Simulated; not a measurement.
**SnGe2: band-structure calculation**

- system: SnGe2 (P-3m1, 6 atoms in the cell)
- method: DFT, PBE with spin-orbit coupling, plane waves, PAW

The structure was built on a prototype by a generator. The geometry comes from this level: r2SCAN.

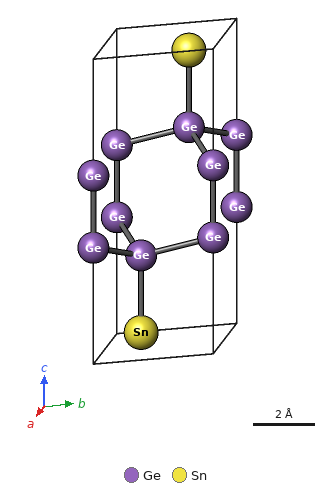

Fig. 1: The structure (ball-and-stick view of the cell of the calculation, seen slightly off an axis). An atom can appear more than once, as a periodic image.

The input:
```yaml
crystal:
  lattice:
    - [4.2267946078, 0.0, 0.0]
    - [-2.1133973039, 3.6605115069, 0.0]
    - [0.0, 0.0, 10.4694346866]
  atoms:
    - { symbol: Ge, position: [0.3333333333, 0.6666666667, 0.6880136213] }
    - { symbol: Ge, position: [0.0, 0.0, 0.3817931888] }
    - { symbol: Sn, position: [0.6666666667, 0.3333333333, 0.0593106549] }
    - { symbol: Ge, position: [0.0, 0.0, 0.6182068112] }
    - { symbol: Ge, position: [0.6666666667, 0.3333333333, 0.3119863787] }
    - { symbol: Sn, position: [0.3333333333, 0.6666666667, 0.9406893451] }
kpoints:
  mp_grid: { grid: [12, 12, 4] }
  band_path:
    path:
      - [0.0, 0.0, 0.0]
      - [0.5, 0.0, 0.0]
      - [0.3333333333, 0.3333333333, 0.0]
      - [0.0, 0.0, 0.5]
      - [0.5, 0.0, 0.5]
      - [0.3333333333, 0.3333333333, 0.5]
      - [0.1, 0.0, 0.5]
    npoints: 1
hamiltonian:
  xc: pbe
scf:
  occupations: { method: fermi_dirac, width: 0.02 }
  n_extra_bands: 10
magnetization:
  noncollinear: true
  spin_orbit: true
output:
  forces: true
  stress: true
  eigenvalues: true
  write_density: true
  write_potential: true
  elf: true
  volumetric_format: npy
```

Machine: 4 threads of Arm Neoverse V1, 24 GiB of memory available, shared host.

Launched with:
```bash
dft run input.yaml --threads 4 --pin off --max-ram 6451MiB --backend cpu --events-out ev --progress --plain --runs-dir out
```

Log:
```
scf.n_extra_bands = 10 over 84 filled bands (N_el = 84.0): the run solves 94 bands
Engine: dft, aarch64-unknown-linux-gnu
Pseudopotentials: kind: paw_fr
Pseudopotential: Ge, paw_fr, valence charge 14, recommended cutoff 420 eV (normal), Ge.paw#standard-fr
Pseudopotential: Sn, paw_fr, valence charge 14, recommended cutoff 420 eV (normal), Sn.paw#standard-fr
Functional definition: PBE
  parameter kappa = 0.804
  parameter beta = 0.06672455060314922
  exchange = pbe_x(kappa = kappa, mu = beta*pi^2/3)
  correlation = pbe_c(beta = beta)
non-collinear run that drives no moment, with spin-orbit: no starting moment large enough to seed its density (crystal.atoms[].spin), no starting occupations that ask for one, no magnetisation constraint and no magnetic field, so the semilocal B_xc is pinned to zero
Crystal: 6 atoms, lattice volume = 161.986 Å³
Basis set: ecut = 420 eV, 3161 PW (Γ), exchange–correlation on 60×60×144 points (8 copies of the dense FFT grid, shifted against one another)
Bands: 94, of which v1, the nominal top of the filled ones, is band 84 counted from 1 (83 counted from 0)
Symmetry: 12 space group operations + 12 with time reversal
Magnetic group: BNS 164.86 (UNI 1316), of the structure as read, at distance tolerance 5.5e-5 Å
k-points: 69 of 576
Projection manifold: j_resolved (fully-relativistic pseudo-atomic orbitals)
Non-local potential: Ge, projectors of the file, l = 0: 2, l = 1: 4, l = 2: 6, l = 3: 2
Non-local potential: Sn, projectors of the file, l = 0: 2, l = 1: 4, l = 2: 4, l = 3: 4
PAW form: soft (Blöchl's): semilocal exchange-correlation on the pseudo side does not see the compensation charge
PAW one-centre angular grid: Ge, 590 points (default); XC on 64 Gauss nodes
PAW one-centre angular grid: Sn, 590 points (default); XC on 64 Gauss nodes
Initial density: superposition of atomic densities (chi_scale 0.1, normalization cell, long waves kept (reshape's long-wave potential 0.18 eV rms))
Initial wavefunctions: pseudopotential atomic-orbital guess
Functional: x = pbe(κ = 0.804, μ = 0.2195149727645171), c = pbe(β = 0.06672455060314922)
SCF iter   1: F=—  HF=-29232.678222 eV  |F-HF|=—  |Δ(HF+E_count)|=         —  Δρ=2.78e-2  dr2=1.73e0  dr2_m=0.00e0 (ungated)  ethr=3.10e-3  |M|=0.00e0 ∫|m|=0.00e0 μB  |m|>n=0.0e0 m-floor=0.0e0 τ_xc=0.0e0  β_m=0.30  ⟨swp⟩=6.8  Hψ=15086  notcnv=0
preconditioner: auto → Resta (q_TF=auto, 2.445 Å⁻¹)  ε∞=2.7  [insulator: Δε(μ)=0.062 eV  Ē_g=20.223 eV  σ=0.020 eV  W_gap=0.57  n_scr=38 (ndim 8)  ℏωp=26.7 eV  f_vac=0.003  D(μ)=0.44/eV (n_scr^D=2)  ε∞_Penn≈2.7]
spin=Noncollinear: Resta preconditioning applied to the charge; magnetization (m_x, m_y, m_z) channels mix plain (no charge-response kernel on spin).
SCF iter   2: F=—  HF=-29232.536580 eV  |F-HF|=—  |Δ(HF+E_count)|=   1.42e-1  Δρ=2.07e-2  dr2=6.97e-1  dr2_m=0.00e0 (ungated)  ethr=2.06e-3  |M|=0.00e0 ∫|m|=0.00e0 μB  |m|>n=0.0e0 m-floor=0.0e0 τ_xc=0.0e0  β_m=0.56  ⟨swp⟩=1.9  Hψ=4006  notcnv=0  defer=196
preconditioner: auto → Kerker (q_TF=auto, 2.445 Å⁻¹)  [metal: Δε(μ)=0.015 eV  Ē_g=20.288 eV  σ=0.020 eV  W_gap=0.18  n_scr=38 (ndim 8)  ℏωp=26.7 eV  f_vac=0.006  D(μ)=1.33/eV (n_scr^D=4)]
spin=Noncollinear: Kerker preconditioning applied to the charge; magnetization (m_x, m_y, m_z) channels mix plain (no charge-response kernel on spin).
SCF iter   3: F=—  HF=-29232.503092 eV  |F-HF|=—  |Δ(HF+E_count)|=   3.35e-2  Δρ=8.08e-3  dr2=3.45e-1  dr2_m=0.00e0 (ungated)  ethr=8.30e-4  |M|=0.00e0 ∫|m|=0.00e0 μB  |m|>n=0.0e0 m-floor=0.0e0 τ_xc=0.0e0  β_m=0.78  ⟨swp⟩=2.5  Hψ=3782  notcnv=0  defer=220
SCF iter   4: F=—  HF=-29232.475704 eV  |F-HF|=—  |Δ(HF+E_count)|=   2.74e-2  Δρ=3.73e-3  dr2=3.70e-2  dr2_m=0.00e0 (ungated)  ethr=4.11e-4  |M|=0.00e0 ∫|m|=0.00e0 μB  |m|>n=0.0e0 m-floor=0.0e0 τ_xc=0.0e0  β_m=0.67  ⟨swp⟩=2.3  Hψ=4115  notcnv=0  defer=212
SCF iter   5: F=—  HF=-29232.467132 eV  |F-HF|=—  |Δ(HF+E_count)|=   8.57e-3  Δρ=1.66e-3  dr2=1.28e-2  dr2_m=0.00e0 (ungated)  ethr=4.40e-5  |M|=0.00e0 ∫|m|=0.00e0 μB  |m|>n=0.0e0 m-floor=0.0e0 τ_xc=0.0e0  β_m=0.83  ⟨swp⟩=2.8  Hψ=6378  notcnv=0  defer=214
SCF iter   6: F=—  HF=-29232.469285 eV  |F-HF|=—  |Δ(HF+E_count)|=   2.15e-3  Δρ=7.87e-4  dr2=4.17e-3  dr2_m=0.00e0 (ungated)  ethr=1.53e-5  |M|=0.00e0 ∫|m|=0.00e0 μB  |m|>n=0.0e0 m-floor=0.0e0 τ_xc=0.0e0  β_m=0.90  ⟨swp⟩=3.1  Hψ=6280  notcnv=0  defer=214
SCF iter   7: F=—  HF=-29232.469994 eV  |F-HF|=—  |Δ(HF+E_count)|=   7.09e-4  Δρ=3.18e-4  dr2=9.41e-4  dr2_m=0.00e0 (ungated)  ethr=4.97e-6  |M|=0.00e0 ∫|m|=0.00e0 μB  |m|>n=0.0e0 m-floor=0.0e0 τ_xc=0.0e0  β_m=0.90  ⟨swp⟩=3.0  Hψ=6002  notcnv=0  defer=214
SCF iter   8: F=—  HF=-29232.470164 eV  |F-HF|=—  |Δ(HF+E_count)|=   1.70e-4  Δρ=1.01e-4  dr2=3.92e-5  dr2_m=0.00e0 (ungated)  ethr=1.12e-6  |M|=0.00e0 ∫|m|=0.00e0 μB  |m|>n=0.0e0 m-floor=0.0e0 τ_xc=0.0e0  β_m=0.87  ⟨swp⟩=2.1  Hψ=4122  notcnv=0  defer=214
SCF iter   9: F=—  HF=-29232.470125 eV  |F-HF|=—  |Δ(HF+E_count)|=   3.91e-5  Δρ=5.54e-5  dr2=1.15e-5  dr2_m=0.00e0 (ungated)  ethr=4.66e-8  |M|=0.00e0 ∫|m|=0.00e0 μB  |m|>n=0.0e0 m-floor=0.0e0 τ_xc=0.0e0  β_m=0.85  ⟨swp⟩=2.0  Hψ=6144  notcnv=0  defer=214
SCF iter  10: F=—  HF=-29232.470131 eV  |F-HF|=—  |Δ(HF+E_count)|=   5.42e-6  Δρ=2.67e-5  dr2=5.31e-6  dr2_m=0.00e0 (ungated)  ethr=1.36e-8  |M|=0.00e0 ∫|m|=0.00e0 μB  |m|>n=0.0e0 m-floor=0.0e0 τ_xc=0.0e0  β_m=0.93  ⟨swp⟩=2.0  Hψ=6040  notcnv=0  defer=214
SCF iter  11: F=—  HF=-29232.470133 eV  |F-HF|=—  |Δ(HF+E_count)|=   2.03e-6  Δρ=9.39e-6  dr2=5.18e-7  dr2_m=0.00e0 (ungated)  ethr=6.32e-9  |M|=0.00e0 ∫|m|=0.00e0 μB  |m|>n=0.0e0 m-floor=0.0e0 τ_xc=0.0e0  β_m=0.96  ⟨swp⟩=2.0  Hψ=3969  notcnv=0  defer=214
SCF iter  12: F=-29232.470133 eV  HF=-29232.470133 eV  |F-HF|=6.61e-9  |Δ(HF+E_count)|=   2.75e-7  Δρ=2.89e-6  dr2=2.71e-8  dr2_m=0.00e0 (ungated)  ethr=1.19e-10  |M|=0.00e0 ∫|m|=0.00e0 μB  |m|>n=0.0e0 m-floor=0.0e0 τ_xc=0.0e0  ⟨swp⟩=13.6  Hψ=25333  notcnv=0
SCF 1 converged in 12 iterations: F = -29232.470133 eV  dr2 = 2.71e-8
  greatest PAW one-centre occupation: 0.998 electrons in one spin orbital (limit 2), on the Ge atom at site 4 (counted from 0), in its partial waves of l = 2
```

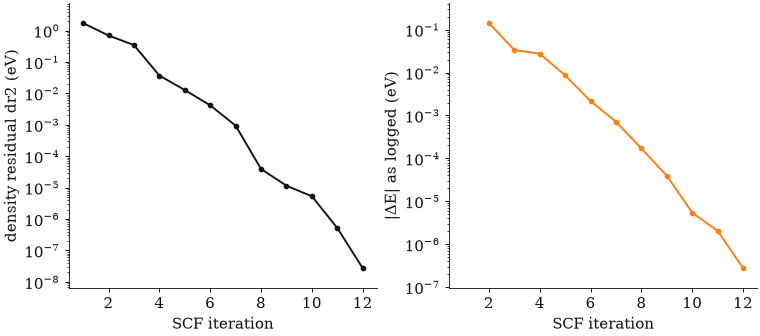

Fig. 2: Convergence of the self-consistent field: density residual dr2 and size of the energy change against the SCF iteration. The residual falls at every step.

```
NSCF: frozen V_eff on 7 k-points
SCF converged after 12 iterations
Magnetization: |M| = 0.0000 μB,  M = (+0.0000, +0.0000, +0.0000) μB
Absolute magnetization: 0.0000 μB (∫|m|)
  site 0: m = (+0.0000, +0.0000, +0.0000) μB, |m| = 0.0000 μB  (R = 1.05 Å)
  site 1: m = (+0.0000, +0.0000, +0.0000) μB, |m| = 0.0000 μB  (R = 1.02 Å)
  site 2: m = (+0.0000, +0.0000, +0.0000) μB, |m| = 0.0000 μB  (R = 1.09 Å)
  site 3: m = (+0.0000, +0.0000, +0.0000) μB, |m| = 0.0000 μB  (R = 1.02 Å)
  site 4: m = (+0.0000, +0.0000, +0.0000) μB, |m| = 0.0000 μB  (R = 1.05 Å)
  site 5: m = (+0.0000, +0.0000, +0.0000) μB, |m| = 0.0000 μB  (R = 1.09 Å)
Free energy (F): -29232.470133 eV
Harris-Foulkes:  -29232.470133 eV  (|F-HF|=6.61e-9)
Internal energy: -29232.468146 eV  (E = F + TS)
E sigma→0 (E₀):  -29232.469139 eV
Entropy (-TS):   -0.001987 eV (-0.331 meV/atom)
Fermi energy:    8.132478 eV
--- Per-component energies (eV) ---
  E_band       = -868.710469
  E_kinetic    = 818.991908
  E_local      = -12502.510146  (includes V_loc(G=0)·N_el)
  E_nonlocal   = 1608.015209
  E_hartree    = 5809.303165
  E_xc         = -1066.021386
  E_vxc        = -448.366766  (∫ρ·V_xc dr)
  E_paw        = -16358.321630  (= ΣΔE_a)
  E_vpaw       = -1963.451958  (= ΣTr[D̂ρ^β])
  E_aug_tail   = 0.001097  (compensation charges beyond the density's cutoff)
  E_ewald      = -7541.926361
  E_smearing   = -0.001987  (= −TS)
  E_closure    = 0.000000  (closes the sum)
  Σ components = -29232.470133   (vs F -29232.470133, Δ=0.00e0)
--- Forces (eV/Å), atoms counted from 1 ---
  atom   1  Ge     0.00000000     0.00000000    -0.01960916
  atom   2  Ge    -0.00000000     0.00000000    -0.04283206
  atom   3  Sn    -0.00000000     0.00000000     0.05850215
  atom   4  Ge    -0.00000000    -0.00000000     0.04283206
  atom   5  Ge     0.00000000    -0.00000000     0.01960916
  atom   6  Sn     0.00000000    -0.00000000    -0.05850215
  max |Σ_I F_I| component: 6.94e-18 eV/Å
--- Stress (GPa, compression-positive) ---
        2.031541      -0.000000       0.000000
        0.000000       2.031541       0.000000
        0.000000      -0.000000       2.382400
  P = ⅓ Tr σ = 2.1485 GPa (21.485 kbar)
--- Band table (eV; the first three rows and the last of 69) ---
  k-point 0: bands = ["-17.1532", "-17.1532", "-17.1519", "-17.1519", "-17.1415", "-17.1415", "-17.1364", "-17.1364", "-17.1186", "-17.1186", "-17.0960", "-17.0960", "-17.0903", "-17.0903", "-17.0869", "-17.0869", "-16.6205", "-16.6205", "-16.6006", "-16.6006", "-16.5691", "-16.5691", "-16.5423", "-16.5423", "-16.5330", "-16.5330", "-16.5300", "-16.5300", "-16.5270", "-16.5270", "-16.5054", "-16.5054", "-16.4788", "-16.4788", "-16.4658", "-16.4658", "-16.4646", "-16.4646", "-16.4350", "-16.4350", "-14.0020", "-14.0020", "-13.9610", "-13.9610", "-13.8898", "-13.8898", "-13.8796", "-13.8796", "-13.0040", "-13.0040", "-12.9830", "-12.9830", "-12.8828", "-12.8828", "-12.7176", "-12.7176", "-12.7087", "-12.7087", "-12.6746", "-12.6746", "-3.9783", "-3.9783", "-2.8930", "-2.8930", "-2.1965", "-2.1965", "2.0220", "2.0220", "2.4545", "2.4545", "6.4047", "6.4047", "6.5789", "6.5789", "6.7591", "6.7591", "6.9577", "6.9577", "7.1683", "7.1683", "7.2300", "7.2300", "7.9156", "7.9156", "8.5062", "8.5062", "8.8631", "8.8631", "9.5017", "9.5017", "10.2213", "10.2213", "10.4167", "10.4167"]
  k-point 1: bands = ["-17.1532", "-17.1532", "-17.1519", "-17.1519", "-17.1415", "-17.1415", "-17.1364", "-17.1364", "-17.1186", "-17.1186", "-17.0960", "-17.0960", "-17.0903", "-17.0903", "-17.0869", "-17.0869", "-16.6205", "-16.6205", "-16.6006", "-16.6006", "-16.5691", "-16.5691", "-16.5423", "-16.5423", "-16.5330", "-16.5330", "-16.5300", "-16.5300", "-16.5270", "-16.5270", "-16.5054", "-16.5054", "-16.4788", "-16.4788", "-16.4658", "-16.4658", "-16.4646", "-16.4646", "-16.4350", "-16.4350", "-14.0020", "-14.0020", "-13.9610", "-13.9610", "-13.8898", "-13.8898", "-13.8796", "-13.8796", "-13.0040", "-13.0040", "-12.9830", "-12.9830", "-12.8828", "-12.8828", "-12.7176", "-12.7176", "-12.7087", "-12.7087", "-12.6746", "-12.6746", "-3.9440", "-3.9440", "-3.0717", "-3.0717", "-1.9623", "-1.9623", "1.2864", "1.2864", "3.4516", "3.4516", "6.0395", "6.0395", "6.3837", "6.3837", "6.5627", "6.5627", "7.0163", "7.0163", "7.2133", "7.2133", "7.3756", "7.3756", "7.8245", "7.8245", "8.3425", "8.3425", "8.7573", "8.7573", "10.0790", "10.0790", "10.4245", "10.4245", "10.6239", "10.6239"]
  k-point 2: bands = ["-17.1532", "-17.1532", "-17.1519", "-17.1519", "-17.1415", "-17.1415", "-17.1364", "-17.1364", "-17.1186", "-17.1186", "-17.0960", "-17.0960", "-17.0903", "-17.0903", "-17.0869", "-17.0869", "-16.6205", "-16.6205", "-16.6006", "-16.6006", "-16.5691", "-16.5691", "-16.5423", "-16.5423", "-16.5330", "-16.5330", "-16.5300", "-16.5300", "-16.5270", "-16.5270", "-16.5054", "-16.5054", "-16.4788", "-16.4788", "-16.4658", "-16.4658", "-16.4646", "-16.4646", "-16.4350", "-16.4350", "-14.0020", "-14.0020", "-13.9609", "-13.9609", "-13.8898", "-13.8898", "-13.8796", "-13.8796", "-13.0040", "-13.0040", "-12.9830", "-12.9830", "-12.8828", "-12.8828", "-12.7176", "-12.7176", "-12.7086", "-12.7086", "-12.6746", "-12.6746", "-3.9024", "-3.9024", "-3.2116", "-3.2116", "-1.7597", "-1.7597", "0.9010", "0.9010", "4.6512", "4.6512", "4.8771", "4.8771", "6.3651", "6.3651", "6.5479", "6.5479", "7.0770", "7.0770", "7.2594", "7.2594", "7.4317", "7.4317", "7.7759", "7.7759", "8.2226", "8.2226", "8.6599", "8.6599", "10.4151", "10.4151", "10.7638", "10.7638", "10.9349", "10.9349"]
  k-point 68: bands = ["-17.1519", "-17.1519", "-17.1517", "-17.1517", "-17.1400", "-17.1400", "-17.1357", "-17.1357", "-17.1215", "-17.1215", "-17.1117", "-17.1117", "-17.0924", "-17.0924", "-17.0791", "-17.0791", "-16.5918", "-16.5918", "-16.5907", "-16.5907", "-16.5695", "-16.5695", "-16.5625", "-16.5625", "-16.5507", "-16.5507", "-16.5484", "-16.5484", "-16.5165", "-16.5165", "-16.5007", "-16.5007", "-16.4955", "-16.4955", "-16.4535", "-16.4535", "-16.4343", "-16.4343", "-16.4322", "-16.4322", "-13.9892", "-13.9892", "-13.9068", "-13.9068", "-13.9056", "-13.9056", "-13.8464", "-13.8464", "-12.9653", "-12.9653", "-12.9458", "-12.9458", "-12.8721", "-12.8721", "-12.8306", "-12.8306", "-12.7575", "-12.7575", "-12.6725", "-12.6725", "-1.7107", "-1.7107", "-1.0832", "-1.0832", "-1.0762", "-1.0762", "0.3128", "0.3128", "1.1014", "1.1014", "1.1433", "1.1433", "4.1308", "4.1308", "4.1319", "4.1319", "4.7550", "4.7550", "5.3622", "5.3622", "5.4381", "5.4381", "5.4945", "5.4945", "10.4494", "10.4494", "10.5011", "10.5011", "10.8248", "10.8248", "10.9592", "10.9592", "11.4279", "11.4279"]
```

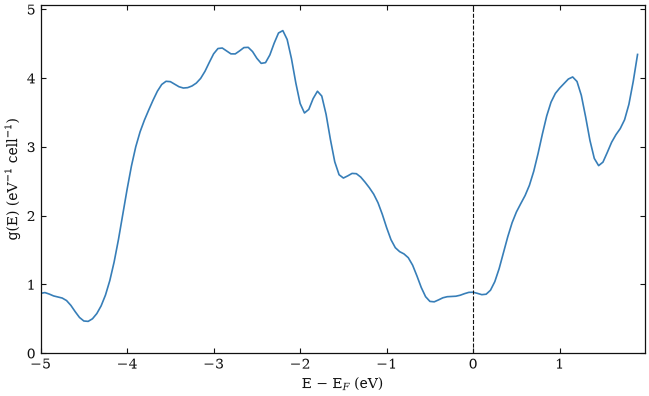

Fig. 3: Density of states (the curve is built from the levels of the k mesh with Gaussians 0.3 eV wide, which also blur the band edges), with energies from the Fermi level. There are states at the Fermi level: a metal at this level of theory. The curves stop near 1.9 eV above the Fermi level, where the computed bands end. Small ripples come from the finite k-point mesh.

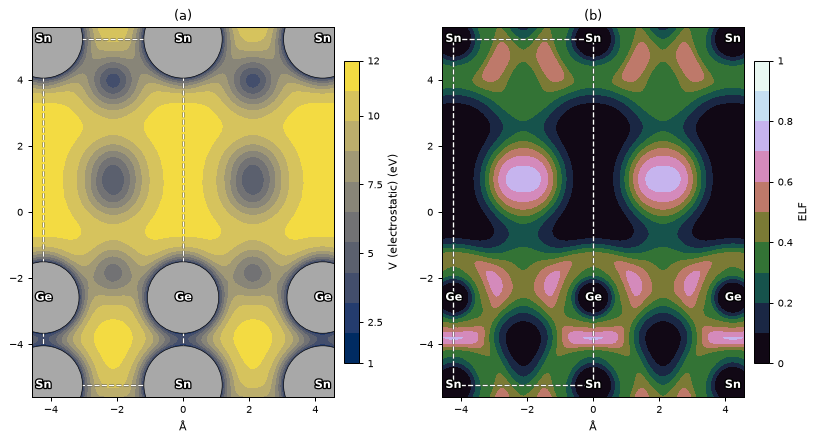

Fig. 4: (a) electrostatic potential (local pseudopotential plus Hartree) felt by an electron; (b) electron localisation function on the (010) plane of the conventional cell. Grey discs, where drawn, cover atomic cores. Atoms in the plane: Sn and Ge. Sn–Ge (2.65 Å): the ELF peaks at about 0.70 between the atoms. Outside the cores the potential energy rises away from the atoms and is highest about 2.6 Å from the nearest atoms; outside the discs it spans about 10 eV, and its zero is arbitrary. The fields are those of the smooth PAW valence density.

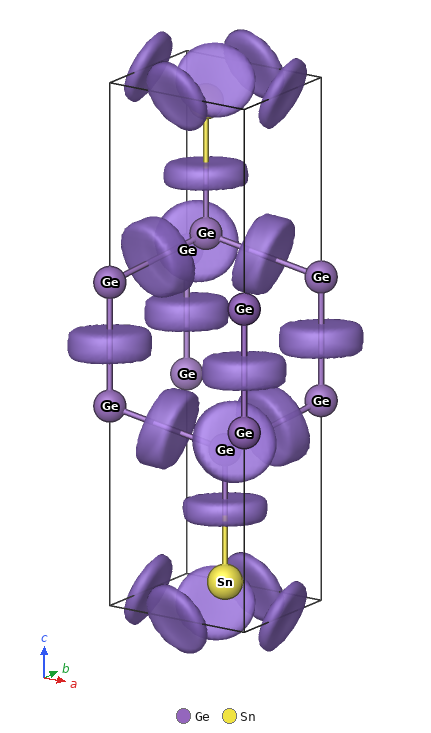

Fig. 5: Isosurface of the electron localisation function at 0.55 (purple), seen slightly off an axis. Only the valence region is drawn (cores and ρ < 0.01 e/Å³ removed). Sticks mark near contacts. The outline is the cell set on symmetry axes. Values along some short contacts: Ge–Ge (2.48 Å): the ELF peaks at about 0.75 between the atoms (a shared electron pair). Sn–Ge (2.65 Å): the ELF peaks at about 0.70 between the atoms.

Key numbers:

- outcome: converged
- space group (tolerance 0.01 Å): P-3m1 (164)
- electrons treated: 84
- free energy: −29232.4701 eV
- Fermi energy: 8.132 eV
- band gap: none (metallic)
- net moment of the cell: 0.00 μB
- integrated absolute moment: 0.00 μB
- pressure: 2.15 GPa
- largest force (length of the vector): 0.059 eV/Å
- wall time: 1.8 min (CPU time 7.2 min)
- peak memory: 2.1 GiB
